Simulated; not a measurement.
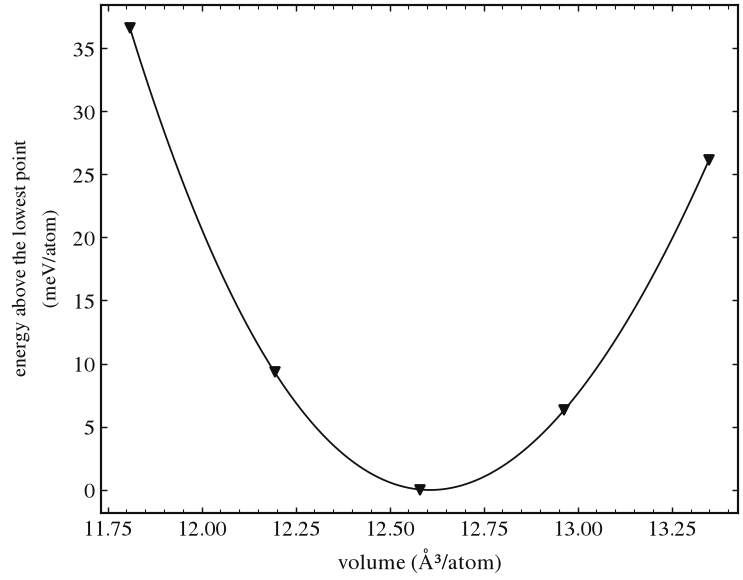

The picture above shows the energy above the lowest point against volume.

Computed with a development build: equation of state of a cubic crystal from periodic Kohn-Sham density functional theory without spin, third-order Birch-Murnaghan fit to the free energies; pressure corrected for the finite basis. Level: HSE06.

### For which of these solids was it computed?
A. TiFe, Pm-3m (No. 221)
B. HfO₂, Fm-3m (No. 225)
C. NaI, Fm-3m (No. 225)

A, TiFe: energy above the lowest point from 0.0 meV/atom to 36.6 meV/atom, V0 12.61 Å³/atom, B0 210 GPa. The others give: HfO₂, energy above the lowest point from 0.0 meV/atom to 52.8 meV/atom, V0 10.77 Å³/atom, B0 271 GPa; NaI, energy above the lowest point from 0.00 meV/atom to 8.12 meV/atom, V0 34.25 Å³/atom, B0 15.8 GPa.

For HfO₂, limits of the calculation: cubic model structure, not the ambient form; pseudopotentials made with PBE, not this functional.

For NaI, limits of the calculation: pseudopotentials made with PBE, not this functional.

For TiFe, limits of the calculation: coarse k-mesh, values are not converged in k; pseudopotentials made with PBE, not this functional; run without spin, though Fe often carries a moment.
